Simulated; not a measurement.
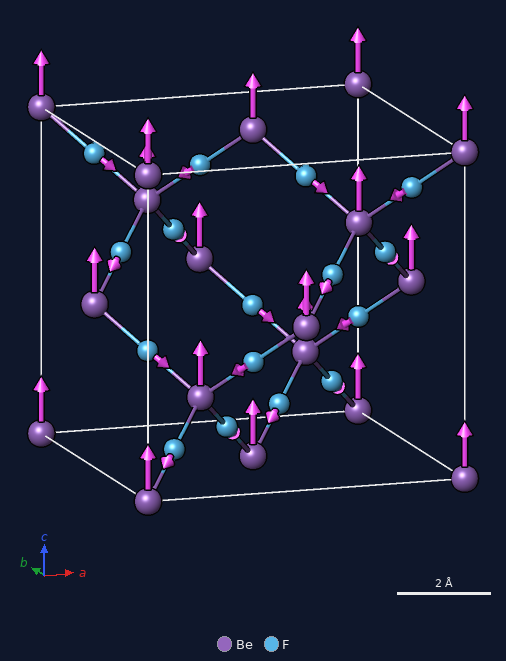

Lattice vibrations of solid BeF2 (a generated structure), at the zone centre. The optical levels lie at 59i (×3), 259 (×2), 372 (×3), 726, 732 (×3), 775 (×3) cm⁻¹. One mode is drawn. Displacements are drawn as pink arrows; their common scale and sign are arbitrary. Style: ball-and-stick. Shown: the conventional cell (4 times the calculation's cell), slightly off an axis. Lengths and directions refer to the drawn axes.

Level of theory: DFT PBE, scalar-relativistic, plane waves, PAW. Set-up: plane-wave cutoff 420 eV; k-point mesh 6 × 6 × 6; occupations fixed; no spin polarisation.

Frequencies are those without the non-analytic (LO–TO) term.

**Which of these frequencies is the drawn mode's?**

The level at 732 cm⁻¹. This is the T₁u mode (triply degenerate; one member of the set is drawn), optical level 5 of 6, counted from below (1 lower level is imaginary, so the structure is unstable), infrared-active by symmetry. Of the bonds it mainly stretches Be–F, some lengthening while others shorten; the kinetic energy is shared as Be 54 %, F 46 %. Its infrared intensity is 61 (D/Å)²/amu for the set.

The PBE phonon run behind this took 3.1 min (wall time) on one thread of Arm Neoverse V1, with a peak memory of 0.83 GiB. The command was `dft run input.yaml --threads 1 --pin off --max-ram 2560MiB --backend cpu --events-out ev --progress --plain --runs-dir out`. The host was shared with other jobs. The program was a development build.
